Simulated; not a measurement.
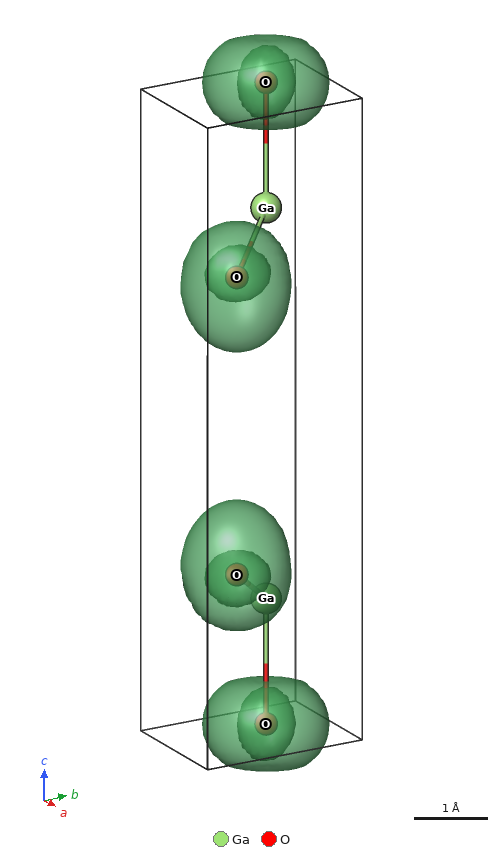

The picture shows: Ga$_{2}$O$_{3}$. Isosurface of the ELF at 0.75 (green), seen slightly off an axis. Only the valence region is drawn (cores and ρ < 0.01 e/Å³ removed). Sticks mark near contacts.

Space group P-6m2; a structure generated by program, which may or may not match a known phase.

Computed with DFT PBE, scalar-relativistic, plane waves, PAW.

Input file:

```
crystal:
  lattice:
    - [3.1314024605, 0.0, 0.0]
    - [-1.5657012302, 2.7118740802, 0.0]
    - [0.0, 0.0, 8.615928343]
  atoms:
    - { symbol: Ga, position: [0.3333333333, 0.6666666667, 0.7960715413] }
    - { symbol: Ga, position: [0.3333333333, 0.6666666667, 0.2039284587] }
    - { symbol: O, position: [0.3333333333, 0.6666666667, 0.0] }
    - { symbol: O, position: [0.6666666667, 0.3333333333, 0.2799633236] }
    - { symbol: O, position: [0.6666666667, 0.3333333333, 0.7200366764] }
basis:
  ecutwfc: 420
kpoints:
  mp_grid: { grid: [12, 12, 4] }
hamiltonian:
  xc: pbe
scf:
  occupations: { method: gaussian, width: 0.02 }
output:
  forces: true
  stress: true
  eigenvalues: true
  write_density: true
  write_potential: true
  elf: true
  volumetric_format: npy
relax:
  adjacent_minimum: "off"
  f_tol: 0.01
  max_steps: 80
  cell: { stress_tol: 0.05 }
```

Command:

```sh
dft run input.yaml --threads 1 --pin off --max-ram 2560MiB --backend cpu --events-out ev --progress --plain --runs-dir out
```

Below, planes, directions and counts refer to the conventional cell (a = 3.13 Å, b = 3.13 Å, c = 8.99 Å, α = 90.00°, β = 90.00°, γ = 120.00°).

The fields are those of the relaxed geometry.

### Identify the bonds, lone pairs and shells in this picture.

The surface consists of three regions wrapped around O (the valence shell of each), counted in one cell of 5 atoms. Regions shared between cells count once.

Values along some short contacts:
Ga–O (1.76 Å): the ELF peaks at about 0.75 in the valence shell of O, 0.6 Å from its nucleus, and is about 0.40 at the midpoint. Ga–O (1.92 Å): the ELF peaks at about 0.80 in the valence shell of O, 0.6 Å from its nucleus, and is about 0.35 at the midpoint.

Timing: the PBE cell relaxation behind this (5 atoms in its input) needed 2.8 min on one thread of Intel Xeon Platinum 8259CL (Skylake/Cascade Lake), with a peak memory of 0.45 GiB. The host was shared with other jobs. The program was a development build.
